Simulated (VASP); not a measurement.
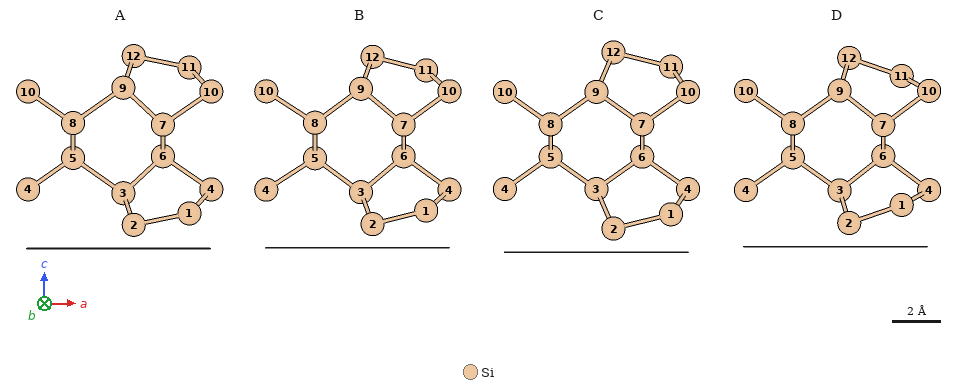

4 geometries from one relaxation of a slab of composition Si, in shuffled order. The picture is a ball-and-stick view of the cell of the calculation, outlined in the plane, without the vacuum, seen along the b axis.

The run lets the atoms move in a fixed cell.

Computed with VASP, Kohn-Sham DFT of a periodic cell, PBE, VASP PAW PBE potentials, recommended. Settings: plane-wave cutoff 520 eV; k-point mesh 4 × 7 × 1; occupations gaussian; smearing width 0.03 eV; no spin polarisation.

**Put them in the order of the run, from the start to the converged end.**

C, A, B, D. They are steps 0, 2, 8, 26, at +1.260 eV per cell of the calculation, +0.647 eV per cell of the calculation, +0.192 eV per cell of the calculation relative to the last. The largest moves relative to the structure's centre, 0.53 Å, are those of Si1 and Si11. Si11 goes at 41° to the normal (−c side). The cell stays as it was. Near-neighbour distances that change, for instance: Si1–Si6 3.337 → 2.936 Å, Si2–Si3 2.653 → 2.408 Å, Si11–Si12 2.500 → 2.344 Å, Si3–Si5 2.368 → 2.416 Å. Bond angles that change, for instance: Si7–Si10–Si11 90.7° → 76.3°, Si12–Si9–Si12 93.6° → 106.8°, Si10–Si11–Si12 114.3° → 123.7°. Over 26 geometry steps the energy falls by 1.260 eV per cell of the calculation. The largest force component goes from 1.1 to 0.0093 eV/Å.

The PBE relaxation behind this (12 atoms in its input) took 25 min of wall time on 4 MPI ranks of Intel Xeon Platinum 8559C (Emerald Rapids). Launch command: `mpirun -np 4 vasp_std > vasp.out`. The host was shared, so the time is rough.
